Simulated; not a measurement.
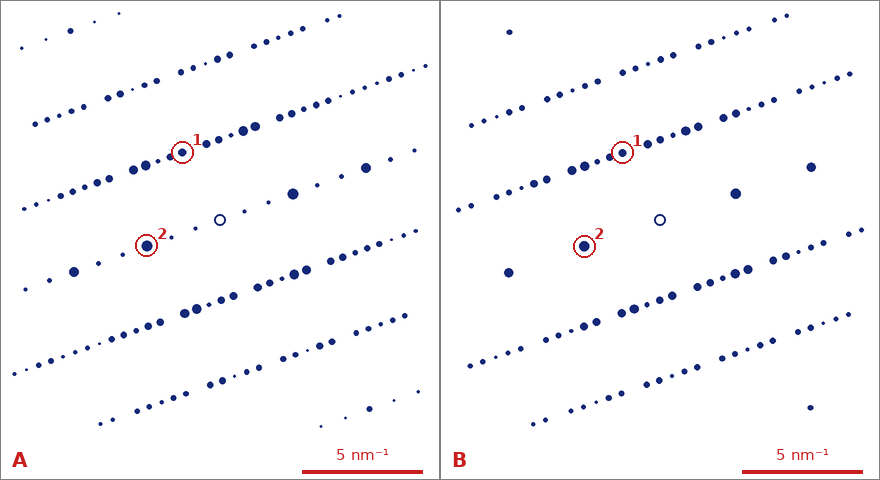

Kinematic electron diffraction patterns (200 kV, B = 0.5 Å², same scale) along [010] of the run's own cell, for the start and the end of one relaxation of LiCl with DFT PBE, scalar-relativistic, plane waves, PAW. k mesh 9×9×2. The start is a generated model structure, and the relaxation ends in the nearest stationary point of its symmetry, not necessarily the ground state. Spot 1 is -1 0 1 and spot 2 is 0 0 6 in both.

Start structure:

```yaml
crystal:
  lattice:
    - [3.64180, 0.00000, 0.00000]
    - [-1.82090, 3.15389, 0.00000]
    - [0.00000, 0.00000, 17.84109]
  atoms:
    - { symbol: Li, position: [0.00000, 0.00000, 0.00000] }
    - { symbol: Cl, position: [0.66667, 0.33333, 0.08333] }
    - { symbol: Li, position: [0.33333, 0.66667, 0.16667] }
    - { symbol: Cl, position: [0.00000, 0.00000, 0.25000] }
    - { symbol: Li, position: [0.66667, 0.33333, 0.33333] }
    - { symbol: Cl, position: [0.33333, 0.66667, 0.41667] }
    - { symbol: Li, position: [0.00000, 0.00000, 0.50000] }
    - { symbol: Cl, position: [0.33333, 0.66667, 0.58333] }
    - { symbol: Li, position: [0.66667, 0.33333, 0.66667] }
    - { symbol: Cl, position: [0.00000, 0.00000, 0.75000] }
    - { symbol: Li, position: [0.33333, 0.66667, 0.83333] }
    - { symbol: Cl, position: [0.66667, 0.33333, 0.91667] }
```

Question: Which pattern belongs to the start structure, and which to the relaxed one?

Answer: B is the start: its cell gives d(1) = 3.106 Å, d(2) = 2.974 Å and an angle of 80.0°. A is the relaxed structure, with d(1) = 3.089 Å (-0.5 %), d(2) = 3.077 Å (+3.5 %) and 80.4°.

Question: Name reflections whose intensity changes strongly on relaxation.

Answer: 0 0 14, 0 0 10, 0 0 8 come into sight.

Question: Summarise the relaxation behind the change.

Answer: The volume changed by +2.1 % to 17.44 Å³ an atom; with the mean shift removed, the atoms moved by up to 0.09 Å relative to the cell; the space group stayed P6_3/mmc (No. 194); the free energy fell by 18 meV an atom. Relaxed cell: a = 3.618 Å, b = 3.618 Å, c = 18.464 Å, α = 90.00°, β = 90.00°, γ = 120.00°.

The PBE cell relaxation behind this (12 atoms in its input) took 54 s of wall time on one thread of Intel Xeon Platinum 8375C (Ice Lake), with a peak memory of 0.55 GiB. Command: `dft run input.yaml --threads 1 --pin off --max-ram 2560MiB --backend cpu --events-out ev --progress --plain --runs-dir out`. The host was shared, and the program was a development build.
